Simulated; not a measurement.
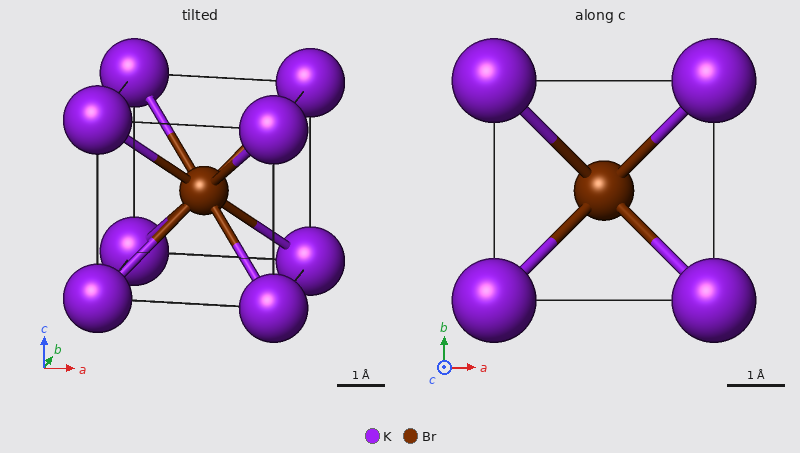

Ball-and-stick representation of a periodic structure, projected slightly off an axis and along the c axis. The outline marks the conventional unit cell.

KBr, space group P4/mmm (No. 123), a = 3.863 Å, b = 3.863 Å, c = 3.976 Å, α = 90.00°, β = 90.00°, γ = 90.00°. The initial geometry was a structure type filled with these elements by a generator (whether the compound takes this form wasn't checked). The cell was then strained or its atoms displaced on purpose. It went into a calculation with the program.

This one geometry was computed with an electronic-structure code (DFT, plane waves, PAW) at three levels of theory: r2SCAN, HSE06 and PBE. It was relaxed with r2SCAN and then strained.

### How does the band gap change with the level of theory?

PBE: a gap of 4.16 eV, indirect; r2SCAN: a gap of 4.92 eV, indirect; HSE06: a gap of 5.34 eV, indirect.

### Collect the results in a table.

| level | cutoff (eV) | k-mesh of the run's cell | gap (eV) | pressure (GPa) |
| --- | --- | --- | --- | --- |
| r2SCAN | 500 | 6×6×6 | 4.92 | 1.3 |
| HSE06 | 420 | 4×4×4 | 5.34 | 1.8 |
| PBE | 420 | 6×6×6 | 4.16 | 2.1 |

Gaps are taken on the k-mesh, the band path or extra points of each run.

Wall time of the runs with 2 atoms in the input: PBE single point, 0.75 s; r2SCAN single point, 1.8 s; HSE06 single point, 10 s. They ran on 4 threads (processor not recorded). This isn't a like-for-like benchmark. The program was a development build.
